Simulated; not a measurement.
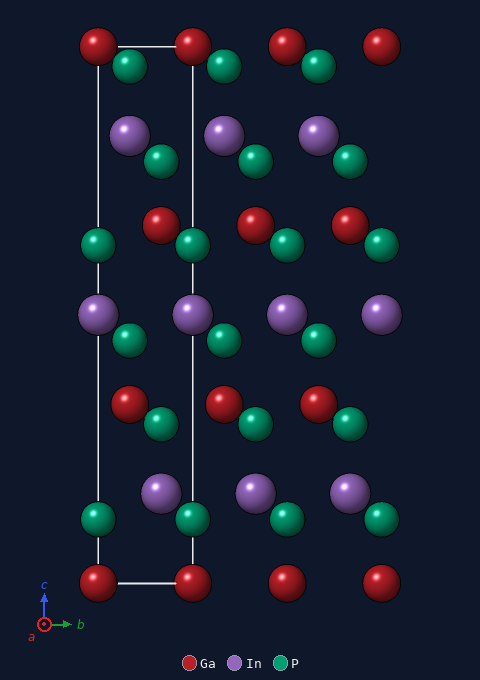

Projection along an edge of the hexagonal mesh, stacking direction c upwards. Every atom sits on one of the three columns of the mesh; call them A, B, C in the order in which they first turn up. The sequence starts with the first layer at or above the cell's origin.

The compound is InGaP₂, taken as the input geometry of an electronic-structure calculation (not necessarily at equilibrium); the starting structure was generated, so it need not be a known form of this composition.

### List the layers of one repeat.

Ga(A) – P(A) – In(B) – P(B) – Ga(C) – P(C) – In(A) – P(A) – Ga(B) – P(B) – In(C) – P(C) (twelve layers in 19.75 Å).

### How are the P layers alone stacked?

P layers alone: ABCABC, the cubic close-packed type.

### Which positions between or in the P layers do the other atoms fill?

In: three tetrahedral sites; Ga: three tetrahedral sites, counted in one hexagonal cell.

Heights of the layers:

| layer | atoms (column) | height (Å) | to next (Å) |
| --- | --- | --- | --- |
| 1 | Ga(A) | 0.00 | 2.35 |
| 2 | P(A) | 2.36 | 0.95 |
| 3 | In(B) | 3.30 | 2.55 |
| 4 | P(B) | 5.86 | 0.73 |
| 5 | Ga(C) | 6.59 | 2.35 |
| 6 | P(C) | 8.94 | 0.95 |
| 7 | In(A) | 9.89 | 2.55 |
| 8 | P(A) | 12.44 | 0.73 |
| 9 | Ga(B) | 13.17 | 2.35 |
| 10 | P(B) | 15.53 | 0.95 |
| 11 | In(C) | 16.47 | 2.55 |
| 12 | P(C) | 19.03 | 0.73 |

Time and hardware: the HSE06 single point behind this (4 atoms in its input) took 20 s of wall time on 4 threads (processor not recorded). Command: `dft run input.yaml --threads 4 --pin off --max-ram 3686MiB --backend cpu --events-out ev --progress --plain --runs-dir out`. The program was a development build.
